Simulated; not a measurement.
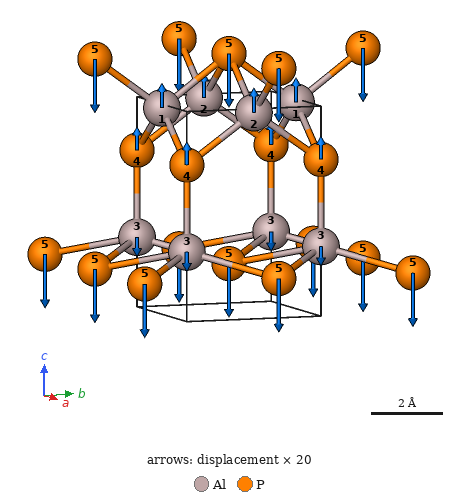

A relaxation of crystalline Al3P2 (a generated structure, set up in P4mm). The starting structure is drawn; blue arrows show the displacements (the part carried along by the change of the cell is left out), magnified 20 times.

Style: ball-and-stick. Shown: the cell of the calculation, slightly off an axis.

Level of theory: DFT PBE, scalar-relativistic, plane waves, PAW. Set-up: plane-wave cutoff 420 eV; k-point mesh 10 × 10 × 6; occupations gaussian; smearing width 0.1 eV; no spin polarisation; cell and atoms relaxed; force threshold 0.01 eV/Å; at most 80 steps.

Q: Atoms of which element are displaced furthest, and by how much?

A: Phosphorus: up to 0.077 Å, against 0.036 Å for aluminium.

Q: What did the optimiser do to the structure, and how much energy did it gain?

A: P5 moves most relative to the cell: 0.077 Å along −c. By element the largest moves are P 0.077 Å, Al 0.036 Å. The drawn cell changes as follows: a = b 4.051 → 4.256 Å (+5.1 %), c 5.985 → 5.670 Å (−5.3 %); the volume changes by +4.6 %. Some distances before and after: Al3–P5 2.932 → 3.077 Å, Al3–P4 2.477 → 2.409 Å, Al1–P4 2.471 → 2.517 Å, Al1–P5 2.502 → 2.482 Å. Among the angles between lasting bonds that change: P5–Al1–P5 108.1° → 118.0°, Al1–P5–Al1 108.1° → 118.0°, P4–Al1–P4 110.1° → 115.5°. The space group stays P4mm (No. 99). Over 8 accepted moves (10 points after the start) the energy falls by 0.128 eV per cell of the calculation. The largest force component goes from 0.24 to 0.00057 eV/Å. The pressure goes from 0.64 to 0.00 GPa. At 2 points the geometry stayed and the basis and grid were re-selected for the new cell (energy shift of 2.7 meV per cell of the calculation at most each time).

Timing: the PBE cell relaxation behind this (5 atoms in its input) took 1.9 min on one thread of Intel Xeon Platinum 8488C (Sapphire Rapids), with a peak memory of 0.47 GiB. Command: `dft run input.yaml --threads 1 --pin off --max-ram 2560MiB --backend cpu --events-out ev --progress --plain --runs-dir out`. The host was shared with other jobs. The program was a development build.
